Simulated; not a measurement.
Run report: ZrN, geometry relaxation (part 1 of 2)

- system: ZrN (Fm-3m, 2 atoms in the cell)
- method: DFT, PBE, PAW with the program's default frozen-core files, scalar-relativistic, no spin polarisation

The structure was built on a prototype by a generator; it need not be a known phase. Its volume is 0.70 times that of the source entry. It belongs to a series of runs on one base structure; here: rocksalt relaxed under pressure, PAW files. Figures and captions count atoms from 1; the log counts them from 0 in places.

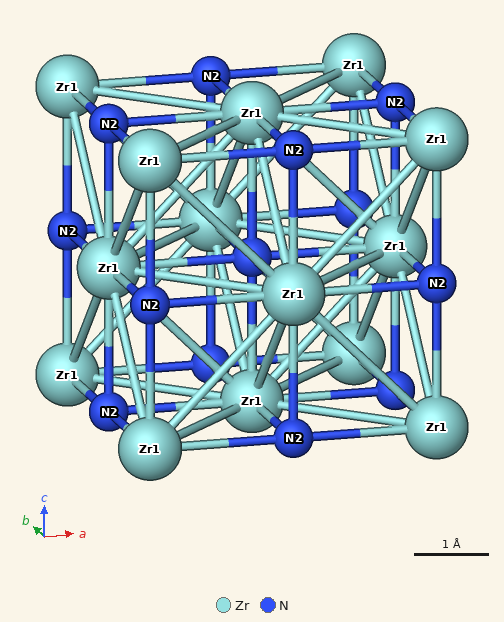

Figure 1. The structure as given in the input (ball-and-stick view of the cell 4 times as large as that of the calculation, set on its symmetry axes, seen slightly off an axis; atoms are numbered from 1 in the order of the input).

Key numbers

```json
{"quantity": "outcome", "value": "converged"}
{"quantity": "space group (tolerance 0.01 Å)", "value": "Fm-3m (225)"}
{"quantity": "electrons treated", "value": "17"}
{"quantity": "free energy", "value": "−4568.1481 eV"}
{"quantity": "Fermi energy", "value": "25.197 eV"}
{"quantity": "pressure", "value": "190.00 GPa"}
{"quantity": "final volume", "value": "16.96 Å³"}
{"quantity": "largest force (length of the vector) at the end", "value": "under 0.001 eV/Å"}
{"quantity": "final cell", "value": "a = 2.884 Å, b = 2.884 Å, c = 2.884 Å, α = 60.00°, β = 60.00°, γ = 60.00°"}
{"quantity": "hardware", "value": "1 thread of Intel Xeon (Sapphire Rapids), 64 GiB of memory available, shared host"}
{"quantity": "wall time", "value": "7.6 s"}
{"quantity": "peak memory", "value": "0.4 GiB"}
```

Notes

The cell holds an odd number of electrons but the run has no spin polarisation, so it comes out as a metal. The cell was relaxed to the target pressure of the input; what is minimised is then the enthalpy E + pV.

The input
```yaml
crystal:
  lattice:
    - [0.0, 2.0398853706, 2.0398853706]
    - [2.0398853706, 0.0, 2.0398853706]
    - [2.0398853706, 2.0398853706, 0.0]
  atoms:
    - { symbol: Zr, position: [0.0, 0.0, 0.0] }
    - { symbol: "N", position: [0.5, 0.5, 0.5] }
kpoints:
  mp_grid: { grid: [17, 17, 17] }
scf:
  occupations: { method: fermi_dirac, width: 0.08 }
hamiltonian:
  xc: pbe
  pseudopotentials: { kind: paw }
output:
  forces: true
  stress: true
  eigenvalues: true
  write_density: true
  write_potential: true
  elf: true
  volumetric_format: npy
relax:
  f_tol: 0.005
  max_steps: 40
  cell: { p_target: 190.0, stress_tol: 0.095 }
```

Launched with:
```bash
dft run input.yaml --threads 1 --pin off --max-ram 3584MiB --backend cpu --events-out ev --progress --plain --runs-dir out
```

Log
```
Engine: dft, x86_64-unknown-linux-gnu
Pseudopotentials: kind: paw
Pseudopotential: Zr, paw, valence charge 12, recommended cutoff 420 eV (normal), Zr.paw
Pseudopotential: N, paw, valence charge 5, recommended cutoff 420 eV (normal), N.paw
Functional definition: PBE
  parameter kappa = 0.804
  parameter beta = 0.06672455060314922
  exchange = pbe_x(kappa = kappa, mu = beta*pi^2/3)
  correlation = pbe_c(beta = beta)
Crystal: 2 atoms, lattice volume = 16.976 Å³
Basis set: ecut = 420 eV, 331 PW (Γ), exchange–correlation on 40×40×40 points (8 copies of the dense FFT grid, shifted against one another)
Bands: 13, of which v1, the nominal top of the filled ones, is band 9 counted from 1 (8 counted from 0)
Symmetry: 48 space group operations
Space group: Fm-3m (ITA 225), of the structure as read, at distance tolerance 2.6e-5 Å
k-points: 165 of 4913
Non-local potential: Zr, projectors of the file, l = 0: 3, l = 1: 2, l = 2: 2, l = 3: 2
Non-local potential: N, projectors of the file, l = 0: 2, l = 1: 2, l = 2: 1
PAW form: soft (Blöchl's): semilocal exchange-correlation on the pseudo side does not see the compensation charge
PAW one-centre angular grid: Zr, 590 points (default); XC on 64 Gauss nodes
PAW one-centre angular grid: N, 110 points (default); XC on 64 Gauss nodes
Initial density: superposition of atomic densities (neutral atoms: chi_scale 0, normalization atom), corrected by the library's trained network
Initial wavefunctions: pseudopotential atomic-orbital guess
Functional: x = pbe(κ = 0.804, μ = 0.2195149727645171), c = pbe(β = 0.06672455060314922)
SCF iter   1: F=—  HF=-4568.169915 eV  |F-HF|=—  |Δ(HF+E_count)|=         —  Δρ=1.13e-2  dr2=2.50e-2  ethr=1.77e-3  ⟨swp⟩=5.0  Hψ=11555  notcnv=0
preconditioner: auto → none  [metal: Δε(μ)=0.080 eV  Ē_g=21.332 eV  σ=0.080 eV  W_gap=0.24  n_scr=8 (ndim 8)  ℏωp=34.9 eV  f_vac=0.000  D(μ)=0.43/eV (n_scr^D=0)  sad-step TF]
SCF iter   2: F=—  HF=-4568.167139 eV  |F-HF|=—  |Δ(HF+E_count)|=   2.78e-3  Δρ=7.48e-3  dr2=1.12e-2  ethr=1.47e-4  ⟨swp⟩=1.0  Hψ=3465  notcnv=0
SCF iter   3: F=—  HF=-4568.163730 eV  |F-HF|=—  |Δ(HF+E_count)|=   3.41e-3  Δρ=9.48e-4  dr2=1.09e-4  ethr=6.58e-5  ⟨swp⟩=2.2  Hψ=3425  notcnv=0
SCF iter   4: F=—  HF=-4568.163689 eV  |F-HF|=—  |Δ(HF+E_count)|=   4.10e-5  Δρ=1.42e-4  dr2=2.77e-6  ethr=6.42e-7  ⟨swp⟩=2.4  Hψ=3154  notcnv=0
SCF iter   5: F=—  HF=-4568.163706 eV  |F-HF|=—  |Δ(HF+E_count)|=   1.67e-5  Δρ=2.31e-5  dr2=4.40e-8  ethr=1.63e-8  ⟨swp⟩=2.1  Hψ=3458  notcnv=0
SCF iter   6: F=-4568.163706 eV  HF=-4568.163706 eV  |F-HF|=6.09e-11  |Δ(HF+E_count)|=   2.49e-8  Δρ=1.73e-6  dr2=2.46e-10  ethr=2.59e-10  ⟨swp⟩=6.2  Hψ=12025  notcnv=0
SCF 1 converged in 6 iterations: F = -4568.163706 eV  dr2 = 2.46e-10
  greatest PAW one-centre occupation: 0.996 electrons in one spin orbital (limit 2), on the Zr atom at site 0 (counted from 0), in its partial waves of l = 0
relax step   1: F+E_penalty+E_count = -4568.16370594 eV  Δ(F+E_penalty+E_count) = +0.000e0 eV  max|allowed force component| = 9.532e-30 eV/Å  Δτ_max = 0.0000 Å  P = +189.278 GPa  Ω = 16.976 Å³  (6 SCF iters, dr2 threshold 1.00e-7 eV, accepted)
Crystal: 2 atoms, lattice volume = 16.953 Å³
Initial density: handed on by an earlier stage of this run
Initial wavefunctions: those handed on with the density
iter 1 solved again at ethr=1.61e-7 eV; its pass at ethr=3.10e-3 eV (dr2=2.74e-5 eV) is discarded
SCF iter   1: F=—  HF=-4568.135908 eV  |F-HF|=—  |Δ(HF+E_count)|=         —  Δρ=4.09e-4  dr2=2.57e-5  ethr=1.61e-7  ⟨swp⟩=1.0  Hψ=11869  notcnv=0
preconditioner: auto → none  [metal: Δε(μ)=0.105 eV  Ē_g=21.366 eV  σ=0.080 eV  W_gap=0.31  n_scr=8 (ndim 8)  ℏωp=34.9 eV  f_vac=0.000  D(μ)=0.44/eV (n_scr^D=0)]
SCF iter   2: F=—  HF=-4568.135920 eV  |F-HF|=—  |Δ(HF+E_count)|=   1.25e-5  Δρ=1.24e-4  dr2=2.66e-6  ethr=1.51e-7  ⟨swp⟩=2.1  Hψ=2487  notcnv=0
iter 3 did not close the SCF: its close was put off for the readings that it lacked (scf_convergence_deferred on its scf_iter line)
SCF iter   3: F=-4568.135919 eV  HF=-4568.135919 eV  |F-HF|=1.14e-8  |Δ(HF+E_count)|=   7.23e-7  Δρ=1.80e-5  dr2=3.18e-8  ethr=1.57e-8  ⟨swp⟩=2.1  Hψ=2571  notcnv=0
iter 4 did not close the SCF: its close was put off for the readings that it lacked (scf_convergence_deferred on its scf_iter line)
SCF iter   4: F=-4568.135919 eV  HF=-4568.135919 eV  |F-HF|=4.46e-11  |Δ(HF+E_count)|=   3.19e-9  Δρ=2.29e-6  dr2=3.46e-10  ethr=1.87e-10  ⟨swp⟩=2.4  Hψ=2779  notcnv=0
iter 5 did not close the SCF: its close was put off for the readings that it lacked (scf_convergence_deferred on its scf_iter line)
SCF iter   5: F=-4568.135919 eV  HF=-4568.135919 eV  |F-HF|=0.00e0  |Δ(HF+E_count)|=  1.02e-10  Δρ=1.85e-7  dr2=2.63e-12  ethr=2.04e-12  ⟨swp⟩=2.5  Hψ=3567  notcnv=0
SCF iter   6: F=-4568.135919 eV  HF=-4568.135919 eV  |F-HF|=1.82e-12  |Δ(HF+E_count)|=  1.82e-12  Δρ=2.70e-8  dr2=1.03e-13  ethr=1.00e-12  ⟨swp⟩=3.7  Hψ=8030  notcnv=0
SCF 2 converged in 6 iterations: F = -4568.135919 eV  dr2 = 1.03e-13
relax step   2: F+E_penalty+E_count = -4568.13591948 eV  Δ(F+E_penalty+E_count) = +2.779e-2 eV  max|allowed force component| = 2.998e-29 eV/Å  Δτ_max = 0.0000 Å  P = +190.569 GPa  Ω = 16.953 Å³  energy of the carried Pulay correction = +9.633e-5 eV  (6 SCF iters, dr2 threshold 2.00e-7 eV, accepted)
Crystal: 2 atoms, lattice volume = 16.963 Å³
iter 1 solved again at ethr=3.14e-8 eV; its pass at ethr=3.10e-3 eV (dr2=5.34e-6 eV) is discarded
SCF iter   1: F=—  HF=-4568.148157 eV  |F-HF|=—  |Δ(HF+E_count)|=         —  Δρ=1.81e-4  dr2=5.02e-6  ethr=3.14e-8  ⟨swp⟩=1.0  Hψ=11852  notcnv=0
preconditioner: auto → none  [metal: Δε(μ)=0.104 eV  Ē_g=21.360 eV  σ=0.080 eV  W_gap=0.31  n_scr=8 (ndim 8)  ℏωp=34.9 eV  f_vac=0.000  D(μ)=0.44/eV (n_scr^D=0)]
SCF iter   2: F=—  HF=-4568.148174 eV  |F-HF|=—  |Δ(HF+E_count)|=   1.75e-5  Δρ=5.46e-5  dr2=5.20e-7  ethr=2.95e-8  ⟨swp⟩=2.1  Hψ=2519  notcnv=0
iter 3 did not close the SCF: its close was put off for the readings that it lacked (scf_convergence_deferred on its scf_iter line)
SCF iter   3: F=-4568.148174 eV  HF=-4568.148174 eV  |F-HF|=2.32e-9  |Δ(HF+E_count)|=   1.39e-7  Δρ=8.02e-6  dr2=6.38e-9  ethr=3.06e-9  ⟨swp⟩=2.1  Hψ=2597  notcnv=0
iter 4 did not close the SCF: its close was put off for the readings that it lacked (scf_convergence_deferred on its scf_iter line)
SCF iter   4: F=-4568.148174 eV  HF=-4568.148174 eV  |F-HF|=1.27e-11  |Δ(HF+E_count)|=  6.05e-10  Δρ=9.86e-7  dr2=5.82e-11  ethr=3.75e-11  ⟨swp⟩=2.4  Hψ=2775  notcnv=0
iter 5 did not close the SCF: its close was put off for the readings that it lacked (scf_convergence_deferred on its scf_iter line)
SCF iter   5: F=-4568.148174 eV  HF=-4568.148174 eV  |F-HF|=9.09e-13  |Δ(HF+E_count)|=  2.27e-11  Δρ=7.44e-8  dr2=3.61e-13  ethr=1.00e-12  ⟨swp⟩=1.3  Hψ=2435  notcnv=0
SCF iter   6: F=-4568.148174 eV  HF=-4568.148174 eV  |F-HF|=9.09e-13  |Δ(HF+E_count)|=  9.09e-13  Δρ=1.42e-8  dr2=2.45e-14  ethr=1.00e-12  ⟨swp⟩=3.8  Hψ=8077  notcnv=0
SCF 3 converged in 6 iterations: F = -4568.148174 eV  dr2 = 2.45e-14
relax step   3: F+E_penalty+E_count = -4568.14817433 eV  Δ(F+E_penalty+E_count) = -1.225e-2 eV  max|allowed force component| = 3.681e-30 eV/Å  Δτ_max = 0.0000 Å  P = +189.999 GPa  Ω = 16.963 Å³  energy of the carried Pulay correction = +5.391e-5 eV  (6 SCF iters, dr2 threshold 2.00e-7 eV, accepted)
Initial wavefunctions: pseudopotential atomic-orbital guess (no wavefunctions were taken with the density)
iter 1 solved again at ethr=2.44e-8 eV; its pass at ethr=3.10e-3 eV (dr2=4.15e-6 eV) is discarded
SCF iter   1: F=—  HF=-4568.148108 eV  |F-HF|=—  |Δ(HF+E_count)|=         —  Δρ=4.31e-6  dr2=5.64e-10  ethr=2.44e-8  ⟨swp⟩=3.4  Hψ=17784  notcnv=0
preconditioner: auto → none  [metal: Δε(μ)=0.105 eV  Ē_g=21.360 eV  σ=0.080 eV  W_gap=0.31  n_scr=8 (ndim 8)  ℏωp=34.9 eV  f_vac=0.000  D(μ)=0.44/eV (n_scr^D=0)]
SCF iter   2: F=—  HF=-4568.148126 eV  |F-HF|=—  |Δ(HF+E_count)|=   1.84e-5  Δρ=2.60e-6  dr2=1.26e-10  ethr=3.32e-12  ⟨swp⟩=3.2  Hψ=4707  notcnv=0
iter 3 did not close the SCF: its close was put off for the readings that it lacked (scf_convergence_deferred on its scf_iter line)
SCF iter   3: F=-4568.148126 eV  HF=-4568.148126 eV  |F-HF|=7.73e-11  |Δ(HF+E_count)|=  3.41e-10  Δρ=1.14e-6  dr2=2.59e-11  ethr=1.00e-12  ⟨swp⟩=2.0  Hψ=2865  notcnv=0
iter 4 did not close the SCF: its close was put off for the readings that it lacked (scf_convergence_deferred on its scf_iter line)
SCF iter   4: F=-4568.148126 eV  HF=-4568.148126 eV  |F-HF|=0.00e0  |Δ(HF+E_count)|=  7.91e-11  Δρ=1.01e-7  dr2=3.29e-13  ethr=1.00e-12  ⟨swp⟩=1.0  Hψ=2145  notcnv=0
iter 5 did not close the SCF: its close was put off for the readings that it lacked (scf_convergence_deferred on its scf_iter line)
SCF iter   5: F=-4568.148126 eV  HF=-4568.148126 eV  |F-HF|=1.82e-12  |Δ(HF+E_count)|=    0.00e0  Δρ=4.52e-8  dr2=6.33e-14  ethr=1.00e-12  ⟨swp⟩=1.0  Hψ=2145  notcnv=0
iter 6 did not close the SCF: its close was put off for the readings that it lacked (scf_convergence_deferred on its scf_iter line)
SCF iter   6: F=-4568.148126 eV  HF=-4568.148126 eV  |F-HF|=1.82e-12  |Δ(HF+E_count)|=  1.82e-12  Δρ=1.96e-8  dr2=1.17e-14  ethr=1.00e-12  ⟨swp⟩=1.0  Hψ=2145  notcnv=0
SCF iter   7: F=-4568.148126 eV  HF=-4568.148126 eV  |F-HF|=9.09e-13  |Δ(HF+E_count)|=    0.00e0  Δρ=3.48e-9  dr2=3.57e-16  ethr=1.00e-12  ⟨swp⟩=2.2  Hψ=6397  notcnv=0
SCF 4 converged in 7 iterations: F = -4568.148126 eV  dr2 = 3.57e-16
relax step   4: F+E_penalty+E_count = -4568.14812595 eV  Δ(F+E_penalty+E_count) = +4.838e-5 eV  max|allowed force component| = 2.761e-30 eV/Å  Δτ_max = 0.0000 Å  P = +189.995 GPa  Ω = 16.963 Å³  stress off target by 4.54e-3 GPa  SCF on the basis re-selected at this cell (its energy is not comparable with the rows above)  (7 SCF iters)
```

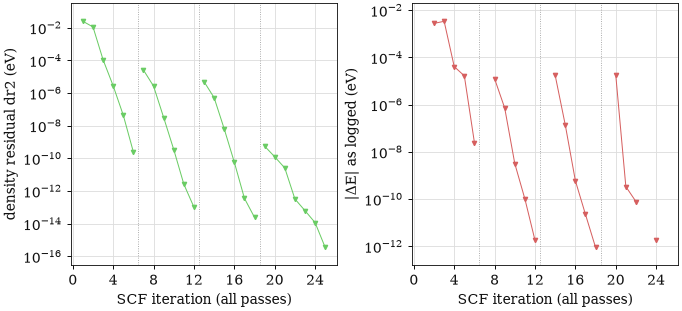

Figure 2. Convergence of the self-consistent field: density residual dr2 and size of the energy change against the SCF iteration. The dotted lines part the SCF passes of the relaxation: geometry steps, rejected trials and re-solves on a re-selected basis. The passes take 6, 6, 6 and 7 iterations.
